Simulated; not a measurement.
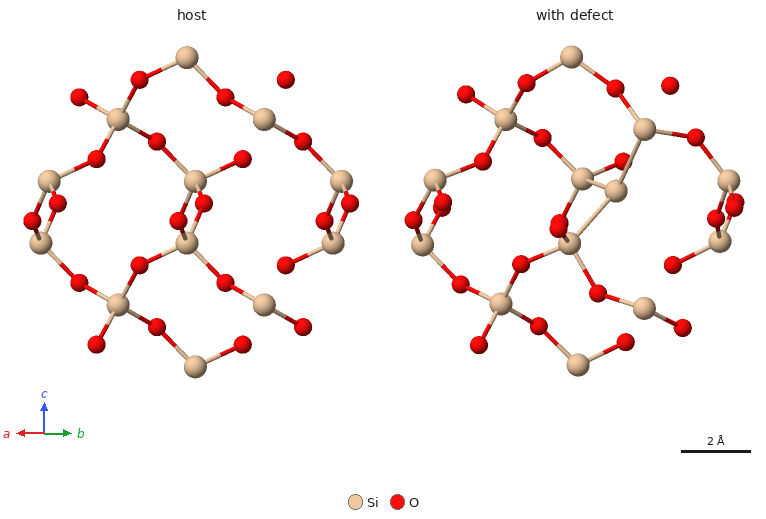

Left: perfect SiO₂. Right: the same region with one point defect, after relaxing the atoms in a supercell of 72 sites. Style: ball-and-stick. Shown: the atoms within 5.4 Å of one point, in a slice 5.0 Å thick across the line of sight, along [110].

The calculation used DFT, PBEsol, PAW, plane waves. (plane-wave cutoff 420 eV; k-point mesh 1 × 1 × 1; mesh shifted by (0.25, 0.25, 0.25); no spin polarisation) Fermi-Dirac smearing of 0.01 eV. A uniform background neutralises the charged cell. The axes drawn are those of the host's conventional cell.

Question: What kind of defect was made?

Answer: An oxygen atom is replaced by silicon.

The charge state of the cell is −2.

Question: How does the lattice respond?

Answer: In the host the O atom has 2 Si at 1.62 Å; the Si atom ends with 3 Si at 2.20 to 2.49 Å. Of the host's atoms, an oxygen atom moves furthest from its site, by 0.58 Å. The Si atom itself moves about 1.02 Å from where it was put, the exact value depending on how a shift of the host is counted.

Limits of the set-up: the cell is charged, on a uniform background, and energies carry no finite-size correction.

Timing: the PBEsol relaxation behind this (72 atoms in its input) took 17 s of wall time on one NVIDIA GB300 GPU, with 8 threads of Arm Neoverse V2. Launch command: `dft run in.yaml --threads 8 --pin off --max-ram 118750MiB --runs-dir r --events-out ev --progress --plain --backend cuda --devices 0,`. The machine was shared with other jobs. The program was a development build.
